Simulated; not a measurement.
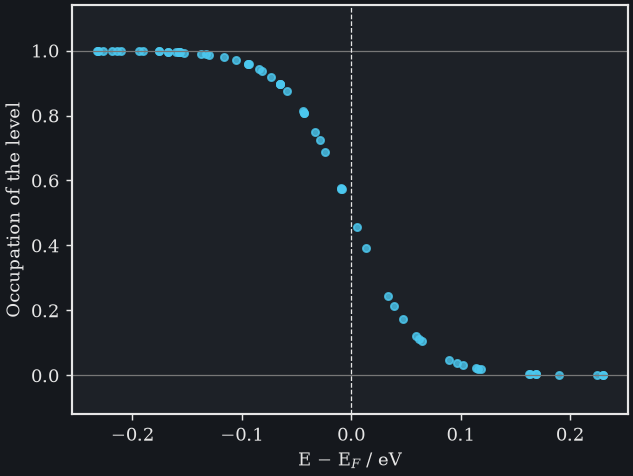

Occupations of the one-electron levels of the k mesh against their energy, from a run on CaGa2As2, space group I4_1/amd (No. 141), 10 atoms in the cell, BaAg2O2-141 type type, with the program.

Which smearing scheme was used (Fermi-Dirac, Gaussian, Methfessel-Paxton or cold), and about what width?

Answer. Fermi-Dirac smearing with a width of 0.03 eV. The occupations stay between 0 and 1 and have long exponential tails; the slope at the Fermi level is 1/(4 × width).

The r2SCAN+rVV10 single point behind this (10 atoms in its input) took 66 s of wall time on 4 threads of Arm Neoverse V1, with a peak memory of 2.8 GiB. The host was shared with other jobs. The program was a development build.
